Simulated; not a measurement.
WS2 (space group Fm-3m, No. 225). Coordinates: the input geometry of an electronic-structure calculation (not necessarily at equilibrium); the starting structure was generated, so it need not be a known form of this composition.

Space group Fm-3m (No. 225). a = 5.862 Å, b = 5.862 Å, c = 5.862 Å, α = 90.00°, β = 90.00°, γ = 90.00°
```
atom  site  symmetry       x       y       z
   W    4a      m-3m  0.0000  0.0000  0.0000
   S    8c      -43m  0.2500  0.7500  0.7500
```

Describe how the polyhedra about W are linked (bonds: S–W below 2.9 Å).

W: WS8 cube, sharing edges with twelve neighbours.

They form a three-dimensional framework of edge-sharing cubes.

Centre to centre across a shared edge: 4.15 Å.

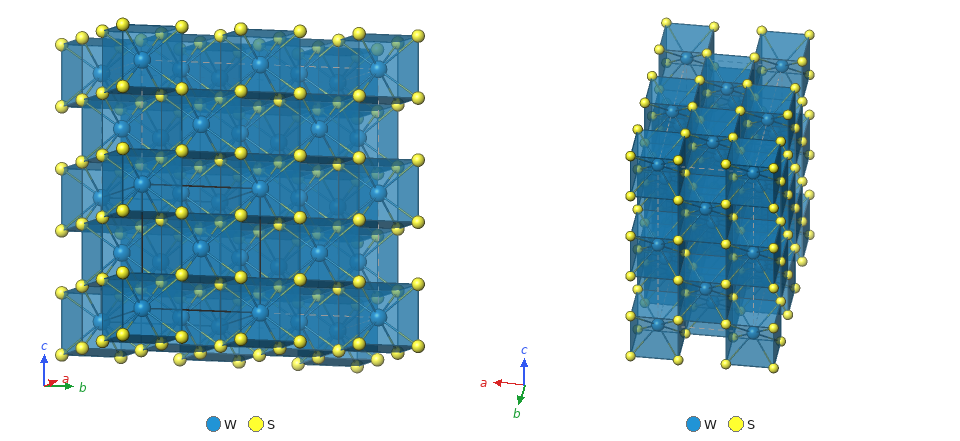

Polyhedra are drawn about W (bonds: S–W below 2.9 Å); other atoms are plain spheres. Two views of the same piece.

Run time: the r2SCAN single point behind this (3 atoms in its input) took 1.8 s (wall time) on 4 threads (processor not recorded). The program was a development build.
